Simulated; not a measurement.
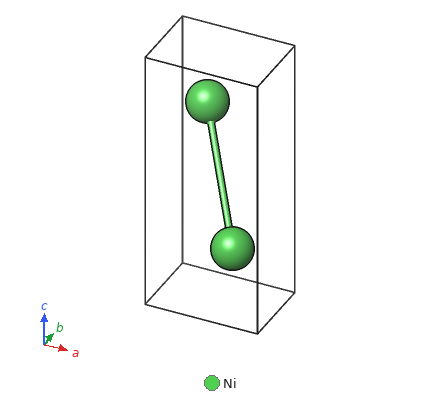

Ni (P6_3/mmc, No. 194): coordinates from a relaxation at fixed volume with the program, DFT PBE, spin-orbit coupling, plane waves, PAW; the starting structure was generated, so it need not be a known form of this composition.

```cif
data_structure
_symmetry_space_group_name_H-M 'P6_3/mmc'
_symmetry_Int_Tables_number 194
_cell_length_a 2.4839
_cell_length_b 2.4839
_cell_length_c 4.0897
_cell_angle_alpha 90.000
_cell_angle_beta 90.000
_cell_angle_gamma 120.000
_cell_volume 21.85
loop_
_atom_site_label
_atom_site_type_symbol
_atom_site_symmetry_multiplicity
_atom_site_Wyckoff_symbol
_atom_site_fract_x
_atom_site_fract_y
_atom_site_fract_z
_atom_site_occupancy
Ni1 Ni 2 d 0.33333 0.66667 0.75000 1
```

Q: What will a dark-field STEM-like image along [201] show? Simulation: incoherent imaging, intensity Z^1.6 per atom, probe width 0.56 Å, thin sample. The probe carries 25 % of its weight in a tail 2.5 times as wide. Shot noise and a slight drift were added.

A: The columns repeat on a centred rectangular net of 1.58 × 4.30 Å (plane group c2mm). All columns are alike (Ni). The shortest distance between visible columns is 1.07 Å in projection. Along the beam the structure repeats every 6.43 Å (by the cell; the image doesn't show it).

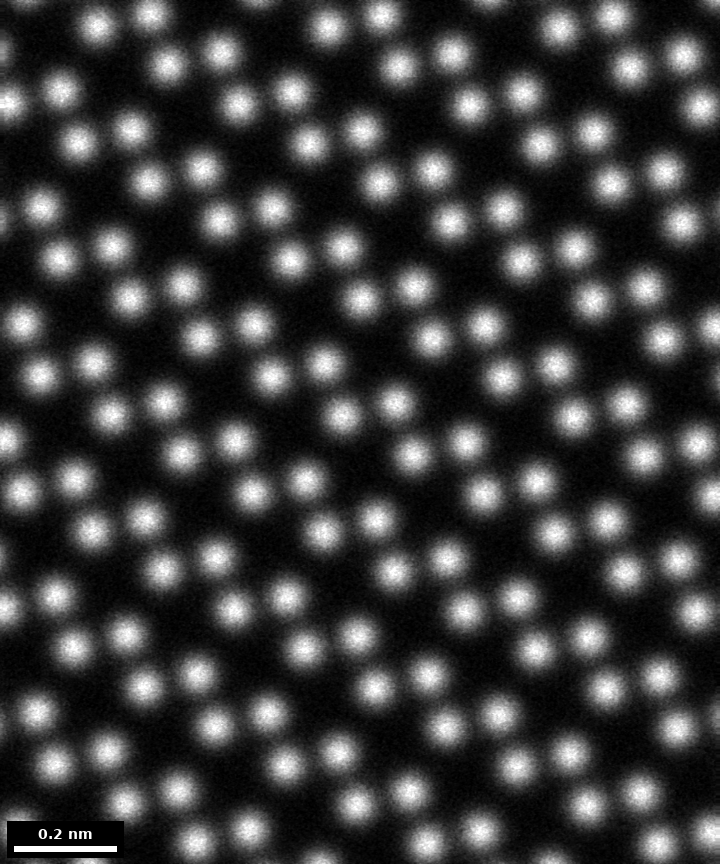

The simulated image.

Cost: the PBE fixed-volume relaxation with spin-orbit coupling behind this (2 atoms in its input) took 96 s on 4 threads (processor not recorded). The program was a development build.
